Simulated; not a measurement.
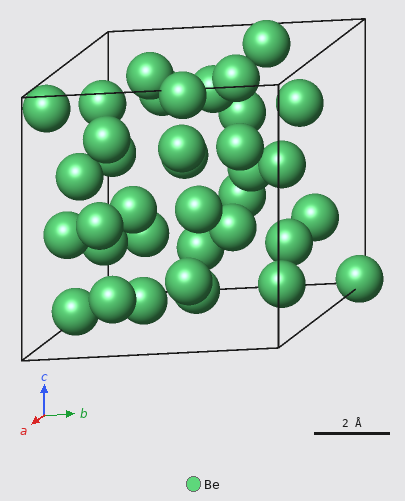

Starting frame of a dynamics run of a 36-atom cell of Be. It starts from the last geometry of an earlier run, with fresh velocities. Style: spheres-only. Shown: the simulation cell, slightly off an axis.

Theory: DFT PBE-D3(BJ), scalar-relativistic, plane waves, PAW.

Input
```yaml
accuracy: low
crystal:
  lattice:
    - [6.982643, 0.0, 0.0]
    - [-3.491321, 6.047146, 0.0]
    - [0.0, 0.0, 7.294534]
  atoms:
    - { symbol: Be, position: [0.01179513, -0.02008188, 0.01289759] }
    - { symbol: Be, position: [0.10839464, 0.1788221, 0.24921221] }
    - { symbol: Be, position: [0.03046262, 0.02402858, 0.5423508] }
    - { symbol: Be, position: [0.06085694, 0.22893366, 0.77159552] }
    - { symbol: Be, position: [0.13534316, 0.38574547, 0.0304057] }
    - { symbol: Be, position: [0.1626496, 0.57419233, 0.3882515] }
    - { symbol: Be, position: [-0.0394204, 0.28808658, 0.48547056] }
    - { symbol: Be, position: [0.13547025, 0.56461476, 0.69685056] }
    - { symbol: Be, position: [-0.02070852, 0.61742136, -0.02940545] }
    - { symbol: Be, position: [0.10643562, 0.83879105, 0.2768636] }
    - { symbol: Be, position: [-0.02823981, 0.67763514, 0.53161901] }
    - { symbol: Be, position: [-0.04135398, 0.83380513, 0.75883037] }
    - { symbol: Be, position: [0.48977971, 0.03570055, 0.05396323] }
    - { symbol: Be, position: [0.41367595, 0.12149525, 0.29630132] }
    - { symbol: Be, position: [0.40370498, 0.02219085, 0.54595676] }
    - { symbol: Be, position: [0.33177734, 0.08705529, 0.80165057] }
    - { symbol: Be, position: [0.31848364, 0.24299151, 0.0426021] }
    - { symbol: Be, position: [0.40964852, 0.49520207, 0.25552301] }
    - { symbol: Be, position: [0.27430818, 0.38677893, 0.57844678] }
    - { symbol: Be, position: [0.42947358, 0.5514231, 0.8596057] }
    - { symbol: Be, position: [0.27432403, 0.70631769, -0.01489662] }
    - { symbol: Be, position: [0.36411348, 0.82427781, 0.24706309] }
    - { symbol: Be, position: [0.46319941, 0.71096509, 0.56125894] }
    - { symbol: Be, position: [0.43597395, 0.89000027, 0.79190445] }
    - { symbol: Be, position: [0.77477136, 0.01884342, -0.10192118] }
    - { symbol: Be, position: [0.83990236, 0.2974125, 0.17477343] }
    - { symbol: Be, position: [0.65551764, 0.05933346, 0.38521381] }
    - { symbol: Be, position: [0.70540753, 0.22921854, 0.75217432] }
    - { symbol: Be, position: [0.64465282, 0.37762167, -0.02766162] }
    - { symbol: Be, position: [0.77596829, 0.57288461, 0.2141896] }
    - { symbol: Be, position: [0.68858125, 0.32708025, 0.47704553] }
    - { symbol: Be, position: [0.64671057, 0.50240891, 0.69067357] }
    - { symbol: Be, position: [0.73017531, 0.7411564, -0.03335335] }
    - { symbol: Be, position: [0.79062919, 0.93979854, 0.19010517] }
    - { symbol: Be, position: [0.75966711, 0.73821093, 0.40752854] }
    - { symbol: Be, position: [0.75786836, 0.92963827, 0.63691088] }
basis:
  ecutwfc: 420.0
kpoints:
  mp_grid: { grid: [2, 2, 2] }
hamiltonian:
  xc: pbe
  dispersion: d3bj
scf:
  occupations: { method: fermi_dirac, width: 0.24 }
  lower_state_search: "off"
md:
  timestep: 1
  n_steps: 110
  ensemble: nvt_langevin
  temperature: 1680.0
  initial_velocities: maxwell_boltzmann
  seed: 38316
  friction: 0.05
```

Command:
```bash
dft run input.yaml --threads 1 --pin off --max-ram 3072MiB --backend cpu --events-out ev --progress --plain --runs-dir out
```

Question: What does the trajectory do?

Answer: The mean temperature in the second half is 1836 K (standard deviation 240 K). The potential energy still changes at the end, so equilibrium isn't shown. The potential energy in the second half lies on average 75.4 meV per atom below the first frame. Root-mean-square distances from the starting positions over the second half, with the common drift of all atoms taken out: Be 0.55 Å. That is already a fair part of the typical shortest distance between atoms in the first frame, about 1.9 Å and still growing, as in a liquid, though 110 fs is too short to measure diffusion.

Along the run (each row but the first and the last is the mean over the interval that it begins):

```csv
time (fs),potential energy (meV/atom),T (K)
0.0,0.0,1633
18.0,-52.6,1688
36.0,-57.0,1560
54.0,-65.9,1693
72.0,-59.1,1748
90.0,-98.6,2007
108.0,-96.9,2123
```

The paths of the atoms:

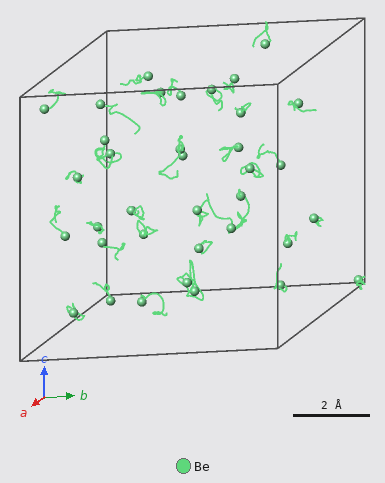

Limits of the set-up: the k-point mesh may be coarse for a cell with partly filled bands; the program's low-accuracy preset was used.

The run took of the order of 15 core-minutes on a shared host.
